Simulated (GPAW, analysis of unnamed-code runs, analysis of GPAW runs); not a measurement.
# Li-H pair in ZnO: local vibrational mode against experiment (GPAW)

How near does this set-up come to the measured local vibrational mode? Subject: Li-H pair in ZnO. Set-up: LDA, plane waves 500 eV, 72-site cell, LDA lattice, k: the zone centre alone. The model is a cell of 72 host atoms with Li put on another atom's site and H put in between. The frequencies come from force constants among the defect atom and its neighbours, with the masses of the isotopes named. A local or semilocal functional is the cheapest first rung.

Measured beforehand: O-H stretch, 1H: 3577.3 cm⁻¹ at 10 K, by IR absorption (quoted in “Hydrogen-related defects in hydrothermally grown ZnO studied by Fourier Transform Infrared Spectroscopy”, 2010, Halvard Haug, quoting earlier work (2006)). O-D stretch, 2H: 2644.4 cm⁻¹, by IR absorption (quoted in “Hydrogen-related defects in hydrothermally grown ZnO studied by Fourier Transform Infrared Spectroscopy”, 2010, Halvard Haug, quoting earlier work (2006)). The runs below try to reproduce this.

Program: GPAW 26.7.0. Level of theory: GPAW plane-wave PAW DFT, LDA; relaxation of all atoms of a defect supercell. Results are calculated unless marked as measured.

### Step 1. Starting point

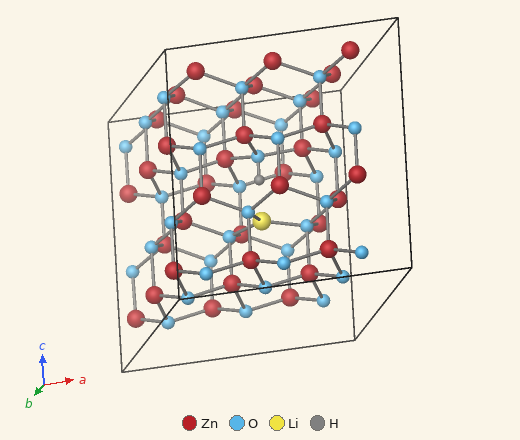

The starting structure, seen from a free direction (zinc red, oxygen blue, lithium yellow, hydrogen grey).

The cell holds 73 atoms: 35 Zn, 36 O, 1 Li and 1 H. Cell: a = 9.491 Å, b = 9.491 Å, c = 10.239 Å, α = 90.0°, β = 90.0°, γ = 120.0°. It derives from ZnO (space group P6_3mc). Nearest the centre at fractional (0.556, 0.444, 0.559): H73 at 0.62 Å, Li38 at 1.07 Å, O39 at 1.58 Å, O60 at 2.19 Å, O28 at 2.22 Å, O36 at 2.22 Å, Zn37 at 2.66 Å, Zn29 at 2.66 Å.

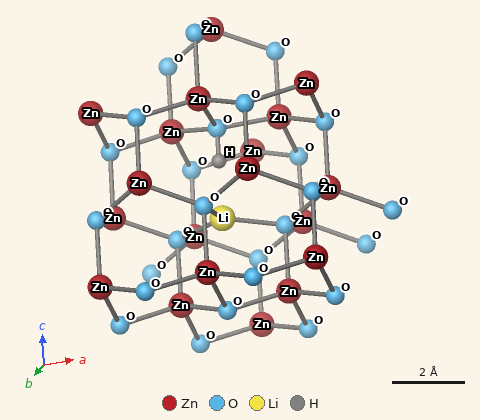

The atoms within 5 Å of the centre.

The host's primitive cell comes from a first run (GPAW plane-wave PAW DFT, LDA; relaxation of cell and atoms of a defect-free cell): vectors of 3.164, 3.164 and 5.119 Å. That is 11.09 Å³ an atom, 6.8 % under the diffraction cell's volume. The supercell is built on it.

### Step 2. Relaxation, charge 0

Every later number rests on the structure around the defect, so the atoms are relaxed at the host's lattice first.

run.py

```python
import numpy as np
from ase.io import read, write
from ase.parallel import parprint, world
from gpaw import GPAW, PW
from ase.optimize import BFGS

atoms = read('POSCAR')
calc = GPAW(mode=PW(500),
            xc='LDA',
            kpts={'size': (1, 1, 1), 'gamma': True},
            occupations={'name': 'fermi-dirac', 'width': 0.01},
            nbands=327,
            convergence={'density': 1e-05, 'forces': 0.001},
            maxiter=150,
            symmetry='off',
            txt='gpaw.txt')
atoms.calc = calc
opt = BFGS(atoms, trajectory='relax.traj', logfile='-')
done = opt.run(fmax=0.01, steps=80)
parprint('Converged:', done)
energy = atoms.get_potential_energy()
forces = atoms.get_forces()
parprint(f'Energy: {energy:.6f} eV, largest force {np.linalg.norm(forces, axis=1).max():.4f} eV/A')
calc.write('gs.gpw')
write('final.xyz', atoms)
for s in range(calc.get_number_of_spins()):
    parprint('Levels (eV), spin', s, calc.get_eigenvalues(kpt=0, spin=s)[-16:].round(3))
```

POSCAR

```
Zn O  Zn O  Zn O  Zn O  Zn O  Zn O  Zn O  Zn O  Zn O  Zn Li O  Zn O  Zn O  Zn O  Zn O  Zn O  Zn O  Zn O  Zn O  H 
 1.0000000000000000
     9.4911904510069505    0.0000000000000000    0.0000000000000000
    -4.7455952255034752    8.2196148183599149    0.0000000023979511
     0.0000000000000000    0.0000000029517738   10.2389680121573612
 Zn  O   Zn  O   Zn  O   Zn  O   Zn  O   Zn  O   Zn  O   Zn  O   Zn  O   Zn  Li  O   Zn  O   Zn  O   Zn  O   Zn  O   Zn  O   Zn  O   Zn  O   Zn  O   H  
   2   2   2   2   2   2   2   2   2   2   2   2   2   2   2   2   2   2   1   1   2   2   2   2   2   2   2   2   2   2   2   2   2   2   2   2   2   1
Direct
  0.1119189456929568  0.2215495311981558  0.2486879467179570
  0.2242246553075972  0.1129362300673674  0.0010413570397823
  0.2198393898258758  0.1098849711252065  0.1896887629151664
  0.1116831337506459  0.2206581987257087  0.4401102552138462
  0.1124745577792950  0.2222467655786884  0.7487379402413286
  0.2204486324233834  0.1102380094243576  0.5015740183368123
  0.2227410082287617  0.1093182133352470  0.6891462806393931
  0.1108134976717794  0.2217799154932542  0.9412147727997328
  0.1106757716480267  0.5554430109579750  0.2483173971523862
  0.2218270430276580  0.4433623547276535  0.0019811140285803
  0.2243179934257644  0.4461910787305953  0.1900475892881759
  0.1087212622403913  0.5547106217039063  0.4394679704539728
  0.1124613539865636  0.5558855724390080  0.7486435130413929
  0.2218584772938547  0.4442468836488034  0.4983053703547694
  0.2238037929500831  0.4458671469021149  0.6879311294866567
  0.1132979059902869  0.5559009628608260  0.9387925029204571
  0.1127714271708135  0.8881865028843327  0.2503800035353926
  0.2203464762509875  0.7768055903665266  0.0014806252698771
  0.2198725495023627  0.7762426175386030  0.1889140441959431
  0.1093137090523678  0.8872096532779161  0.4381949856953466
  0.1119802208384543  0.8910471188463663  0.7511179071310965
  0.2237489181322946  0.7769070821578662  0.5003758278696118
  0.2234832943999188  0.7791220861168799  0.6908293220543089
  0.1102980904701765  0.8904682733000889  0.9392838833699521
  0.4435319836770140  0.2229839485169405  0.2488209080661268
  0.5542293498564315  0.1107225072720257 -0.0013811257374614
  0.5545035363278679  0.1123497432054566  0.1899486838988795
  0.4424052830908579  0.2200618458826652  0.4394304191055137
  0.4451052749977233  0.2220864098615107  0.7484071810206490
  0.5547775295914820  0.1089550850372480  0.5010987902051722
  0.5574291746360076  0.1109241810082114  0.6886111534944207
  0.4458008412014207  0.2228201795467032  0.9376753719142098
  0.4451159137823977  0.5573915607056588  0.2514982606814067
  0.5547621082384060  0.4440848896145260 -0.0016095563891243
  0.5570717775733227  0.4466771649771581  0.1899781267654301
  0.4441547081216806  0.5575026677284703  0.4392829710376694
  0.4443161491845402  0.5534753046361742  0.7496786113286430
  0.5574580151820634  0.4461748959608798  0.4553068462846513
  0.5561667646005362  0.4467514705425893  0.7140773221120378
  0.4448064180843632  0.5571379859225212  0.9378659965953942
  0.4424012550185235  0.8889265492489005  0.2498354374629524
  0.5543623285159218  0.7777952039459226 -0.0013676355194807
  0.5540966560135635  0.7757768847369427  0.1903219130663803
  0.4451096614974782  0.8877436787089720  0.4380091359204880
  0.4462362734883131  0.8908251232488958  0.7493328000076822
  0.5555013641508794  0.7797570512077923  0.4996418294000938
  0.5575661562471662  0.7790263109841603  0.6903722515778283
  0.4462683916269564  0.8902966339423392  0.9380870444387527
  0.7787336926231937  0.2246100559353132  0.2505418754548278
  0.8885127354538217  0.1127663770232792 -0.0006599440059665
  0.8894839044739288  0.1130835419253045  0.1903803821875385
  0.7801744619864170  0.2230573808288319  0.4392991323942324
  0.7798262772821974  0.2221179142476607  0.7503658573389104
  0.8884801513610210  0.1091411294426058  0.5012515022695976
  0.8894570177581441  0.1115344612571464  0.6874002874901618
  0.7799885809517211  0.2226317400803009  0.9387959130800410
  0.7766266559855255  0.5538930154589982  0.2488418386669166
  0.8909470747318692  0.4446580202753905  0.0009536049302999
  0.8893918285708737  0.4426572065782894  0.1890117510346334
  0.7771608832709217  0.5570746943262882  0.4401316985700379
  0.7772195975762000  0.5569572288768182  0.7513265648000131
  0.8871821246889443  0.4450454902710191  0.5005835080412756
  0.8865365055186967  0.4431349300119306  0.6897784741301399
  0.7756337392440038  0.5534873704758294  0.9393279991470926
  0.7755574933864159  0.8886348479747911  0.2503299416479929
  0.8896921248270678  0.7801461943708218 -0.0000370415462879
  0.8876738949210309  0.7760779164264928  0.1906510501116130
  0.7761046352067411  0.8895731470168220  0.4391412676503363
  0.7766365648760279  0.8874268745476169  0.7487224982291983
  0.8898007395393865  0.7801796558352826  0.5003946966897478
  0.8884588167527457  0.7785489355959038  0.6876038624615406
  0.7783819483747073  0.8904937309408025  0.9407517261594073
  0.5561062544635599  0.4458360796643163  0.6198157797371737
```

The run is started by

```
$ OMP_NUM_THREADS=1 mpirun -n 4 gpaw python run.py > stdout
```

Output:

```text
__  _  _
 | _ |_)|_||  |
 |__||  | ||/\| - 26.7.0

Input parameters:
  mode=PW(ecut=500.0),
  convergence={'density': 1e-05, 'forces': 0.001},
  kpts=MonkhorstPack(size=(1, 1, 1), gamma=True),
  maxiter=150,
  nbands=327,
  occupations=Occupations(name='fermi-dirac', width=0.01),
  symmetry=Symmetry(point_group=False, time_reversal=False),
  xc=XC(name='LDA')

Diagonalizing LCAO Hamiltonian
Converting LCAO to pw mode

           O       O      O
             O       O       O
           Zn      Zn     Zn
              OO      OO      OO
             Zn      Zn      Zn
               Zn      Zn      Zn
           O  Zn   O  ZnH O   Zn
                Zn O       O    ZnO
           ZnO    Zn O  LiZn O
               O   Zn  O  Zn   O  Zn
             Zn      Zn      Zn
                O       O       O
              ZZn     ZZn     ZZn
                   O      O       O
                Zn      Zn      Zn
                   Zn     Zn      Zn

Atoms  # Å, Bohr magnetons
|    | symbol |         x |        y |         z |    initial magnetic moments |
|----|--------|-----------|----------|-----------|-----------------------------|
|  0 |     Zn |  0.010860 | 1.821052 |  2.546308 | ( 0.0000,  0.0000,  0.0000) |
|  1 |     Zn |  1.592209 | 0.928292 |  0.010662 | ( 0.0000,  0.0000,  0.0000) |
|  2 |      O |  1.565068 | 0.903212 |  1.942217 | ( 0.0000,  0.0000,  0.0000) |
|  3 |      O |  0.012851 | 1.813725 |  4.506275 | ( 0.0000,  0.0000,  0.0000) |
|  4 |     Zn |  0.012824 | 1.826783 |  7.666304 | ( 0.0000,  0.0000,  0.0000) |
|  5 |     Zn |  1.569175 | 0.906114 |  5.135600 | ( 0.0000,  0.0000,  0.0000) |
|  6 |      O |  1.595297 | 0.898554 |  7.056147 | ( 0.0000,  0.0000,  0.0000) |
|  7 |      O | -0.000726 | 1.822945 |  9.637068 | ( 0.0000,  0.0000,  0.0000) |
|  8 |     Zn | -1.585463 | 4.565528 |  2.542514 | ( 0.0000,  0.0000,  0.0000) |
|  9 |     Zn |  0.001384 | 3.644268 |  0.020285 | ( 0.0000,  0.0000,  0.0000) |
| 10 |      O |  0.011603 | 3.667519 |  1.945891 | ( 0.0000,  0.0000,  0.0000) |
| 11 |      O | -1.600538 | 4.559508 |  4.499698 | ( 0.0000,  0.0000,  0.0000) |
| 12 |     Zn | -1.570616 | 4.569165 |  7.665337 | ( 0.0000,  0.0000,  0.0000) |
| 13 |     Zn | -0.002515 | 3.651538 |  5.102133 | ( 0.0000,  0.0000,  0.0000) |
| 14 |      O |  0.008259 | 3.664856 |  7.043705 | ( 0.0000,  0.0000,  0.0000) |
| 15 |      O | -1.562749 | 4.569292 |  9.612266 | ( 0.0000,  0.0000,  0.0000) |
| 16 |     Zn | -3.144639 | 7.300551 |  2.563633 | ( 0.0000,  0.0000,  0.0000) |
| 17 |     Zn | -1.595055 | 6.385043 |  0.015160 | ( 0.0000,  0.0000,  0.0000) |
| 18 |      O | -1.596881 | 6.380415 |  1.934285 | ( 0.0000,  0.0000,  0.0000) |
| 19 |      O | -3.172821 | 7.292522 |  4.486664 | ( 0.0000,  0.0000,  0.0000) |
[...]
| 37 |     Li |  3.173575 | 3.667386 |  4.661872 | ( 0.0000,  0.0000,  0.0000) |
[...]
| 72 |      H |  3.162353 | 3.664601 |  6.346274 | ( 0.0000,  0.0000,  0.0000) |

Unit cell  # Å
| periodic |         x |        y |         z |   lengths |     angles |
|----------|-----------|----------|-----------|-----------|------------|
|      yes |  9.491190 | 0.000000 |  0.000000 |  9.491190 |  90.000000 |
|      yes | -4.745595 | 8.219615 |  0.000000 |  9.491193 |  90.000000 |
|      yes |  0.000000 | 0.000000 | 10.238968 | 10.238968 | 119.999992 |

Number of symmetries: 1
Symmetry operations  # r_c * U_cc + t_c -> r_c
|   | kind |            matrix            |
|---|------|------------------------------|
| 0 |  E   |  1, 0, 0,  0, 1, 0,  0, 0, 1 |

BZ-sampling:
  Number of BZ points: 1
  Number of IBZ points: 1

  Monkhorst-Pack size: [1, 1, 1]
  Monkhorst-Pack shift: [0, 0, 0]

K-points  # in reciprocal-cell coordinates
|   |                                coordinates |     weight |
|---|--------------------------------------------|------------|
| 0 | (  0.00000000,   0.00000000,   0.00000000) | 1.00000000 |

Plane wave coefficients: 10165
Cutoff: 500.0 eV

Spin-components: 1 (collinear spins)
Bands:           327
Projectors:      396
Spin-degeneracy: 2
Datatype:        float64

Density:
  Valence electrons: 638.0
  Components: 1
  Grid points: [49 49 54]
  Charge: 0.0  # |e|

Potential:
  Grid points: [49 49 54]

species:
  Zn:
    name:    Zinc
    Z:       30.0
    valence: 12
    core:    18
    charge:  0.0  # [|e|]
    compensation charges:
      type: gauss
      rc: 0.37  # [Å]
      lmax: 2
    cutoffs:
      filter: 2.14  # [Å]
      core: 2.28  # [Å]
    projectors
    | kind |    occ | energy [eV] | rcut [Å] |
    |------|--------|-------------|----------|
    |   4s |  2.000 |      -6.218 |    1.286 |
    |   4p |  0.000 |      -1.230 |    1.270 |
    |   3d | 10.000 |     -10.426 |    1.180 |
    |    s |        |      20.994 |    1.286 |
    |    p |        |      25.981 |    1.270 |
    |    d |        |      16.786 |    1.180 |

    Using partial waves for Zn as LCAO basis

  O:
    name:    Oxygen
    Z:       8.0
    valence: 6
    core:    2
    charge:  0.0  # [|e|]
    compensation charges:
      type: gauss
      rc: 0.21  # [Å]
      lmax: 2
    cutoffs:
      filter: 1.17  # [Å]
      core: 0.83  # [Å]
    projectors
[...]
maximum number of iterations: 150

SCF iterations
|iter     | |      energy | eigst |  dens |force |
|---------|-|-------------|-------|-------|------|
|iter:   1| | -381.332509c| -3.86 |       |      |
[...]
|iter:   4| | -381.332502c| -5.11 | -4.37 |      |
|iter:   5| | -381.332506c| -5.58 | -4.95 |      |
[...]
|iter:   8| | -381.332505c| -6.64 | -5.13c|      |
|iter:   9| | -381.332505c| -6.97 | -5.62c|      |
|iter:  10| | -381.332505c| -7.93c| -6.28c|-1.94 |
|iter:  11| | -381.332505c| -7.59c| -6.55c|-4.35c|

Converged in 11 steps
SCF loop duration: 35.827 s (3.257 s/step)
Energy contributions relative to reference atoms: (reference = -1780792.987846)

Energy contributions:
  Kinetic:         735.101813
  Coulomb:        -600.052144
  Zero:             -1.981704
  External:          0.000000
  Xc:             -514.400469
  Entropy:          -0.000000
  Spinorbit:         0.000000
  ----------------------------
  Free energy:    -381.332505
  Extrapolated:   -381.332505

dipole moment: (-0.350673, 0.384332, -140.888857)  # |e|*Ang

Fermi level: 4.880
Eigenvalues  # (at kpt = [0.000, 0.000, 0.000])
| band index |      eig [eV] | occ [0-2] |
|------------|---------------|-----------|
[...]
|        ... |               |           |
[...]
Gap: 0.813 eV
Transition (v -> c):
  (s=0, k=0, n=318, [0.00, 0.00, 0.00]) -> (s=0, k=0, n=319, [0.00, 0.00, 0.00])
No difference between direct/indirect transitions

Forces  # eV/Ang
|        x |        y |        z |
|----------|----------|----------|
[...]
O       O      O
             O       O       O
[...]
OO      OO      OO
             Zn      Zn      Zn
               Zn      Zn      Zn
           O  Zn   O  ZnH O   Zn
                 ZnO      O     ZnO
           ZnO     ZnO    Zn O
               O   Zn  OLiZn   O  Zn
             Zn      Zn      Zn
                O       O       O
              ZZn     ZZn     ZZn
                   O       O      O
                Zn      Zn      Zn
                   Zn      Zn     Zn

Atoms  # Å, Bohr magnetons
|    | symbol |         x |        y |        z |    initial magnetic moments |
|----|--------|-----------|----------|----------|-----------------------------|
[...]
| 37 |     Li |  3.159720 | 3.648652 | 4.239689 | ( 0.0000,  0.0000,  0.0000) |
[...]
| 61 |     Zn |  6.288778 | 3.662030 | 5.116043 | ( 0.0000,  0.0000,  0.0000) |
[...]
| 63 |      O |  4.734485 | 4.562490 | 9.661801 | ( 0.0000,  0.0000,  0.0000) |
| 64 |     Zn |  3.162166 | 7.312201 | 2.580825 | ( 0.0000,  0.0000,  0.0000) |
| 65 |     Zn |  4.746416 | 6.412227 | 0.007180 | ( 0.0000,  0.0000,  0.0000) |
| 66 |      O |  4.745056 | 6.413139 | 1.931210 | ( 0.0000,  0.0000,  0.0000) |
| 67 |      O |  3.162777 | 7.309842 | 4.507635 | ( 0.0000,  0.0000,  0.0000) |
| 68 |     Zn |  3.163804 | 7.314542 | 7.678338 | ( 0.0000,  0.0000,  0.0000) |
| 69 |     Zn |  4.732271 | 6.357337 | 5.115651 | ( 0.0000,  0.0000,  0.0000) |
| 70 |      O |  4.741321 | 6.391871 | 7.062633 | ( 0.0000,  0.0000,  0.0000) |
| 71 |      O |  3.163149 | 7.311323 | 9.612148 | ( 0.0000,  0.0000,  0.0000) |
| 72 |      H |  3.172483 | 3.673152 | 6.200944 | ( 0.0000,  0.0000,  0.0000) |

Unit cell  # Å
| periodic |         x |        y |         z |   lengths |     angles |
|----------|-----------|----------|-----------|-----------|------------|
|      yes |  9.491190 | 0.000000 |  0.000000 |  9.491190 |  90.000000 |
|      yes | -4.745595 | 8.219615 |  0.000000 |  9.491193 |  90.000000 |
|      yes |  0.000000 | 0.000000 | 10.238968 | 10.238968 | 119.999992 |

Initialization done in: 1.106 s

convergence criteria:
- Maximum integral of absolute [dens]ity change: 1e-05 electrons / valence electron
- Maximum change in the atomic [forces] across last 2 cycles: 0.001 eV/Ang OR
Maximum error relative to the maximum force is below inf
- Maximum [total energy] change in last 3 cyles: 0.0005 eV / valence electron
- Maximum integral of absolute [eigenst]ate change: 4e-08 eV^2 / valence electron
maximum number of iterations: 150

SCF iterations
|iter     | |      energy | eigst |  dens |force |
|---------|-|-------------|-------|-------|------|
|iter:   1| | -381.332559c| -4.35 |       |      |
|iter:   2| | -381.332564c| -5.62 | -4.54 |      |
|iter:   3| | -381.332556c| -5.60 | -4.57 |      |
|iter:   4| | -381.332554c| -6.34 | -4.85 |      |
|iter:   5| | -381.332554c| -6.35 | -5.09c|      |
|iter:   6| | -381.332554c| -6.94 | -5.34c|      |
|iter:   7| | -381.332554c| -7.07 | -5.64c|      |
|iter:   8| | -381.332554c| -7.71c| -5.65c|-2.18 |
|iter:   9| | -381.332554c| -7.52c| -5.84c|-3.77c|

Converged in 9 steps
SCF loop duration: 31.028 s (3.448 s/step)
Energy contributions relative to reference atoms: (reference = -1780792.987846)

Energy contributions:
  Kinetic:         735.097145
  Coulomb:        -600.048189
  Zero:             -1.981723
  External:          0.000000
  Xc:             -514.399788
  Entropy:          -0.000000
  Spinorbit:         0.000000
  ----------------------------
  Free energy:    -381.332554
  Extrapolated:   -381.332554

dipole moment: (-0.350370, 0.382946, -140.898666)  # |e|*Ang

Fermi level: 4.880
Eigenvalues  # (at kpt = [0.000, 0.000, 0.000])
| band index |      eig [eV] | occ [0-2] |
|------------|---------------|-----------|
[...]
|        ... |               |           |
[...]
|        322 |         8.593 |     0.000 |
|        323 |         8.617 |     0.000 |
|        324 |         8.641 |     0.000 |
|        325 |         8.675 |     0.000 |
|        326 |         8.691 |     0.000 |

Gap: 0.814 eV
Transition (v -> c):
  (s=0, k=0, n=318, [0.00, 0.00, 0.00]) -> (s=0, k=0, n=319, [0.00, 0.00, 0.00])
No difference between direct/indirect transitions

Forces  # eV/Ang
|        x |        y |        z |
|----------|----------|----------|
[...]
| -0.00028 | -0.00070 |  0.00554 |  # Zn  68
|  0.00083 |  0.00079 |  0.00625 |  # Zn  69
| -0.00154 |  0.00253 |  0.00121 |  # O   70
|  0.00185 | -0.00139 |  0.00239 |  # O   71
|  0.00059 |  0.00088 | -0.00130 |  # H   72

# Writing to gs.gpw (mode='')
```

It took 35 min on 4 MPI ranks of Arm Neoverse V2, shared host; peak memory 1.8 GiB.

(Part 1 of 2 ends here.)

[Logs are printed without paths, hosts, clocks, repeated set-up lines and the standing remarks that a program may print on its own settings, such as how far it seeks lower states.]

[Hosts, paths, dates, database ids (printed as entryN), source tags and the programs' standing remarks are cut or masked in the printed files.]

[For some hosts the program warned that the k-mesh of the response run may be too coarse for force constants and the static dielectric constant; such warnings are not shown here.]
